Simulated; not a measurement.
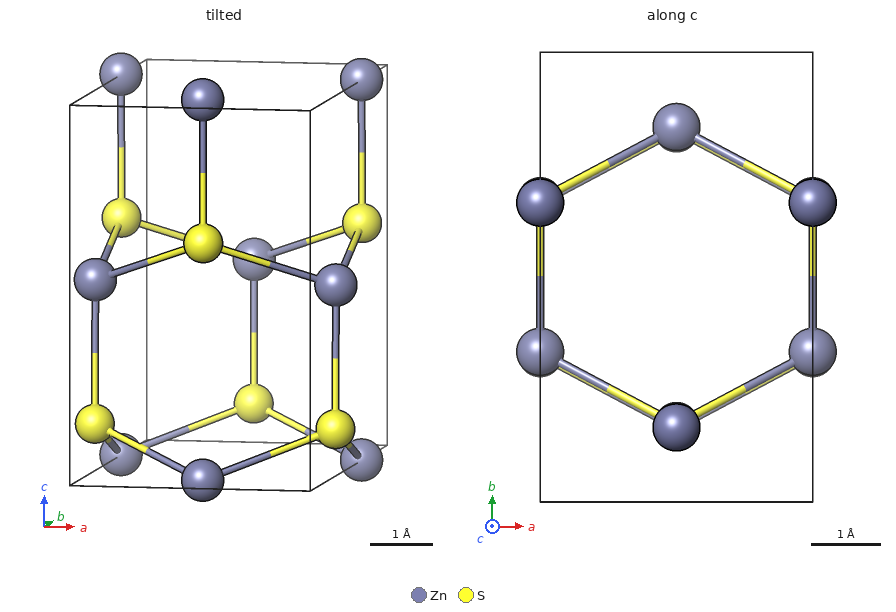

An orthographic ball-and-stick view of the structure, slightly off an axis and along the c axis. The lines enclose the conventional unit cell; boundary atoms appear with their images.

ZnS, space group Cmc2_1 (No. 36), a = 3.996 Å, b = 6.591 Å, c = 6.244 Å, α = 90.00°, β = 90.00°, γ = 90.00°. Origin of the cell: a structure type filled with these elements by a generator (whether the compound takes this form wasn't checked). The cell was then strained or its atoms displaced on purpose. It was run through an electronic-structure code as a DFT input.

This one geometry was computed with an electronic-structure code (DFT, plane waves, PAW) at three levels of theory: PBE, HSE06 and r2SCAN. It was relaxed with r2SCAN and then strained.

### Which level gives the highest pressure at this volume, and what does that say about its equilibrium volume?

Highest: PBE (-1.2 GPa), which points to the largest equilibrium volume. Lowest, with the smallest volume: r2SCAN (-3.4 GPa). Levels within 0.5 GPa of each other can't be told apart.

### How does the band gap change with the level of theory?

PBE: a gap of 1.95 eV, direct; r2SCAN: a gap of 2.51 eV, direct; HSE06: a gap of 3.16 eV, direct.

### Collect the results in a table.

| level | cutoff (eV) | k-mesh of the run's cell | gap (eV) | pressure (GPa) |
| --- | --- | --- | --- | --- |
| PBE | 420 | 12×12×4 | 1.95 | -1.2 |
| HSE06 | 420 | 6×6×4 | 3.16 | -2.0 |
| r2SCAN | 500 | 12×12×4 | 2.51 | -3.4 |

Gaps are taken on the k-mesh, the band path or extra points of each run.

Wall times with 4 atoms in the input: PBE single point, 27 s; r2SCAN single point, 60 s; HSE06 single point, 6 min. They ran on 2 threads (processor not recorded). Launch command: `dft run input.yaml --threads 2 --pin off --max-ram 2211MiB --backend cpu --events-out ev --progress --plain --runs-dir out`. The times give a sense of scale, and aren't a controlled comparison. The program was a development build.
